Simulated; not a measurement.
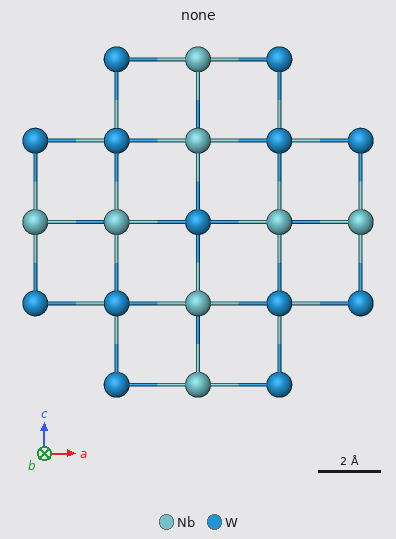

A crystal of NbW (a generated structure, set up in Fm-3m), relaxed (cell and atoms) with several dispersion corrections. The picture shows the result with none. A ball-and-stick model of the conventional cell (4 times the calculation's cell), seen along the b axis. Lengths and directions refer to the drawn axes.

Computed with an electronic-structure code: PBEsol, built-in PAW. (plane-wave cutoff 420 eV; k-point mesh 9 × 9 × 9; occupations fermi-dirac; smearing width 0.05 eV; no spin polarisation; cell and atoms relaxed; force threshold 0.01 eV/Å)

| dispersion correction | volume (Å³/atom) | a (Å) |
| --- | --- | --- |
| none | 18.566 | 5.296 |
| D4 | 18.305 | 5.271 |
| D3(BJ) | ? | ? |
| D3(BJ)-ATM | 18.090 | 5.250 |

Q: Estimate the missing row from the others, and compare with the calculation.

A: With D3(BJ) the volume is the smallest of the series, below D3(BJ)-ATM (18.090). The calculation gives 17.979 Å³/atom (a = 5.239 Å). In order of volume: D3(BJ) < D3(BJ)-ATM < D4 < none; the spread is 3.3 %.

Whether another phase lies lower wasn't checked.

Time and hardware: 4 timed runs behind this (inputs of 2 atoms) took 4.2 to 7 s of wall time each, on 2 threads of Arm Neoverse V2. For example: PBEsol cell relaxation, 4.2 s; PBEsol+D4 cell relaxation, 7 s. The times give a sense of scale, and aren't a controlled comparison. The hosts were shared with other jobs. The program was a development build.
